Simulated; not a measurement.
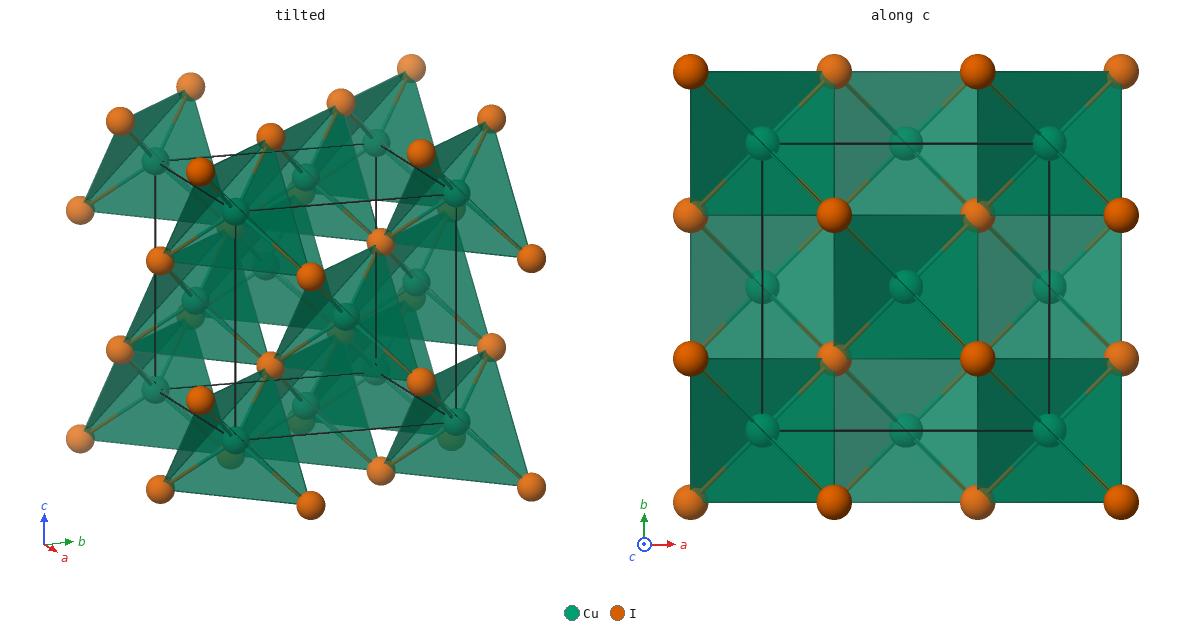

Crystal structure, polyhedral style, seen slightly off an axis and along the c axis. Lines trace the edges of the conventional unit cell. Some atoms of the next cells are drawn as well.

CuI, zinc blende (sphalerite type), space group F-43m (No. 216), a = 6.084 Å, b = 6.084 Å, c = 6.084 Å, α = 90.00°, β = 90.00°, γ = 90.00°. Provenance: a structure type filled with these elements by a generator (whether the compound takes this form wasn't checked). The cell was then strained or its atoms displaced on purpose. A calculation with the program used it as input.

This one geometry was computed with an electronic-structure code (DFT, plane waves, PAW) at three levels of theory: PBE, HSE06 and r2SCAN. It was relaxed with r2SCAN and then strained.

**How does the band gap change with the level of theory?**

PBE: a gap of 1.09 eV, direct; r2SCAN: a gap of 1.58 eV, direct; HSE06: a gap of 2.61 eV, direct.

**Collect the results in a table.**

| level | cutoff (eV) | k-mesh of the run's cell | gap (eV) | pressure (GPa) |
| --- | --- | --- | --- | --- |
| PBE | 420 | 8×8×8 | 1.09 | -0.1 |
| HSE06 | 420 | 6×6×6 | 2.61 | 0.2 |
| r2SCAN | 500 | 8×8×8 | 1.58 | -1.2 |

Gaps are taken on the k-mesh, the band path or extra points of each run.

Wall time of the runs with 2 atoms in the input: PBE single point, 1.2 s; r2SCAN single point, 2.9 s; HSE06 single point, 35 s. They ran on 4 threads of Arm Neoverse V2. Each time covers all that its run computed. The hosts were shared, so the times are rough. The program was a development build.
